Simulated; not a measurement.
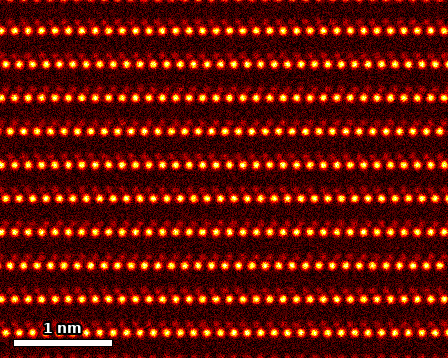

HAADF-like image of InP (P6_3mc, No. 186). Simulation: incoherent imaging, intensity Z^1.8 per atom, probe width 0.54 Å, thin sample. The display is stretched by a gamma of 0.65; percentages refer to the linear signal. Shot noise was added. Structure: the geometry relaxed with DFT PBE, scalar-relativistic, plane waves, PAW; the starting structure was generated, so it need not be a known form of this composition.

```yaml
crystal:
  lattice:
    - [4.21014, 0.00000, 0.00000]
    - [-2.10507, 3.64609, 0.00000]
    - [0.00000, 0.00000, 13.78395]
  atoms:
    - { symbol: In, position: [0.66667, 0.33333, 0.99996] }
    - { symbol: P, position: [0.66667, 0.33333, 0.18775] }
    - { symbol: In, position: [0.00000, 0.00000, 0.25008] }
    - { symbol: P, position: [0.00000, 0.00000, 0.43721] }
    - { symbol: In, position: [0.33333, 0.66667, 0.49996] }
    - { symbol: P, position: [0.33333, 0.66667, 0.68775] }
    - { symbol: In, position: [0.00000, 0.00000, 0.75008] }
    - { symbol: P, position: [0.00000, 0.00000, 0.93721] }
```

### Along which zone axis is the crystal seen: [100], [001], [210] or [310]? (Directions equivalent by symmetry count as one.)

[310]. The projected cells are 3.65 × 13.78 Å, 90° for [100]; 4.21 × 4.21 Å, 120° for [001]; 2.11 × 3.45 Å, 90° for [210]; 1.38 × 13.78 Å, 90° for [310], and the image repeats as the [310] one does.

Cost: the PBE cell relaxation behind this (8 atoms in its input) took 2.5 min (wall time) on one thread of Arm Neoverse V1, with a peak memory of 0.56 GiB. Launch command: `dft run input.yaml --threads 1 --pin off --max-ram 2560MiB --backend cpu --events-out ev --progress --plain --runs-dir out`. The host was shared, so the time is rough. The program was a development build.
